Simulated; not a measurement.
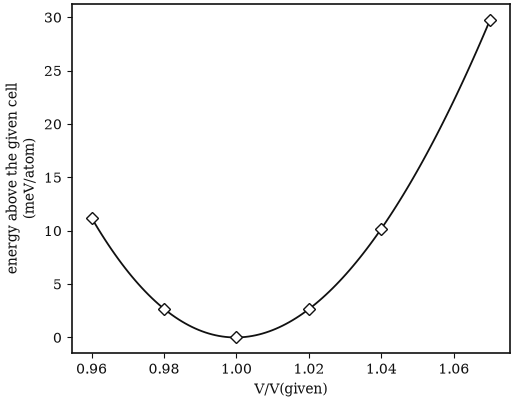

The picture above shows the energy above the given cell against V/V(given) for ThSi, space group Pm-3m (No. 221) (cell built by us, not taken from a database).

Cell as given: a = 3.638 Å, b = 3.638 Å, c = 3.638 Å, α = 90.00°, β = 90.00°, γ = 90.00°; 2 atoms.

How it was computed, with an electronic-structure code: plane-wave density functional theory, PAW datasets, Gaussian smearing 0.05 eV: equation of state, the given cell scaled in volume with shape and atoms relaxed at each volume (as far as symmetry leaves them free); third-order Birch-Murnaghan fit. Level: r2SCAN, no spin polarisation.

- PAW set: soft_2
- wave cutoff: 500 eV
- k mesh: 10×10×10

V(given) is 24.07 Å³/atom.

The numbers behind the figure:

| V/V(given) | energy above the given cell (meV/atom) |
| --- | --- |
| 0.96 | 11.20 |
| 0.98 | 2.68 |
| 1.00 | 0.00 |
| 1.02 | 2.66 |
| 1.04 | 10.20 |
| 1.07 | 29.75 |

Limits of the calculation: a displaced or strained cell of this compound lies below its relaxed cell.

Run times: 6 of the runs behind this (r2SCAN single point; inputs of 2 atoms) took 3.4 to 16 s of wall time each (median 3.8 s), on 2 threads of Arm Neoverse V1. The hosts were shared, so the times are rough. The program was a development build.
